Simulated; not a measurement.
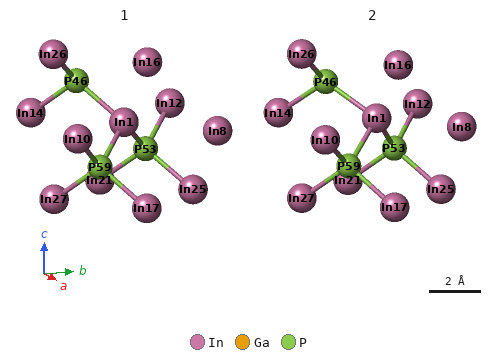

Two geometries of a defect cell of composition In₃₁GaP₃₁, drawn at one scale. One is the start of a relaxation, the other its converged end. A ball-and-stick model of the atoms within 4.2 Å of the atom that moves most (axes of the cell of the calculation (origin shifted)), seen slightly off an axis.

These are results of DFT, PBEsol, PAW, plane waves, not measurements. Settings: plane-wave cutoff 420 eV; k-point mesh 1 × 1 × 1; mesh shifted by (0.25, 0.25, 0.25); collinear spin; atoms relaxed in a fixed cell; force threshold 0.03 eV/Å; at most 80 steps.

### Which of the two is the end point?

Structure 2 is the relaxed one. The atom that moves furthest is In1 (0.28 Å roughly along [1 1 1]). Largest moves by element: In 0.28 Å, P 0.14 Å, Ga 0.02 Å. The cell stays as it was. Near-neighbour distances that change, for instance: In1–P53 2.532 → 2.601 Å, In1–P59 2.550 → 2.600 Å, In26–P46 2.489 → 2.538 Å, In21–P53 2.501 → 2.548 Å. Among the angles between lasting bonds that change: P53–In1–P59 110.4° → 103.3°, In1–P59–In27 109.6° → 115.9°, P46–In1–P59 109.1° → 103.2°. Over 3 geometry steps the energy falls by 0.935 eV per cell of the calculation. The largest force component goes from 0.68 to 0.015 eV/Å.

The PBEsol relaxation behind this (63 atoms in its input) needed 4.9 s (wall time) on one NVIDIA GB200 GPU, with 8 threads of Arm Neoverse V2. Command: `dft run in.yaml --threads 8 --pin off --max-ram 118750MiB --runs-dir r --events-out ev --progress --plain --backend cuda --devices 0, --max-vram 170GiB`. The host was shared, so the time is rough. The program was a development build.
